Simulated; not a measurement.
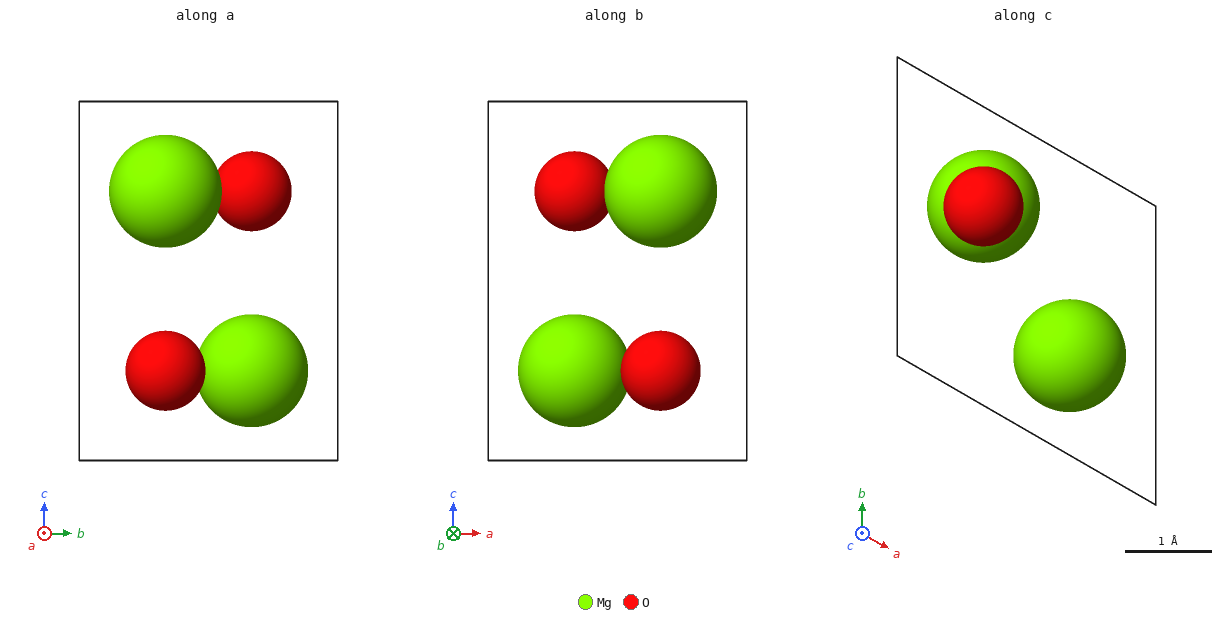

Structure drawing (spheres-only), viewed along the a axis, along the b axis and along the c axis. Atoms at the boundary of the conventional unit cell (the box) are drawn once for each face, edge or corner they touch.

Lattice parameters: a = 3.477 Å, b = 3.477 Å, c = 4.178 Å, α = 90.00°, β = 90.00°, γ = 120.00°. Put a along x and b in the xy plane.

**Write down what is shown as a POSCAR file.**

```
Mg O
1.0
     3.477    0.000    0.000
    -1.738    3.011    0.000
     0.000    0.000    4.178
Mg O
2 2
Direct
  0.3333 0.6667 0.2500
  0.6667 0.3333 0.7500
  0.6667 0.3333 0.2500
  0.3333 0.6667 0.7500
```

The model was built from a structure type filled with these elements by a generator (whether the compound takes this form wasn't checked). The final geometry of a relaxation with DFT, r2SCAN+rVV10, plane waves, PAW is shown.

Timing: the r2SCAN+rVV10 relaxation behind this (4 atoms in its input) took 14 s of wall time on 2 threads of AMD EPYC 7R13 (Zen 3), with a peak memory of 0.75 GiB. The host was shared with other jobs. The program was a development build.
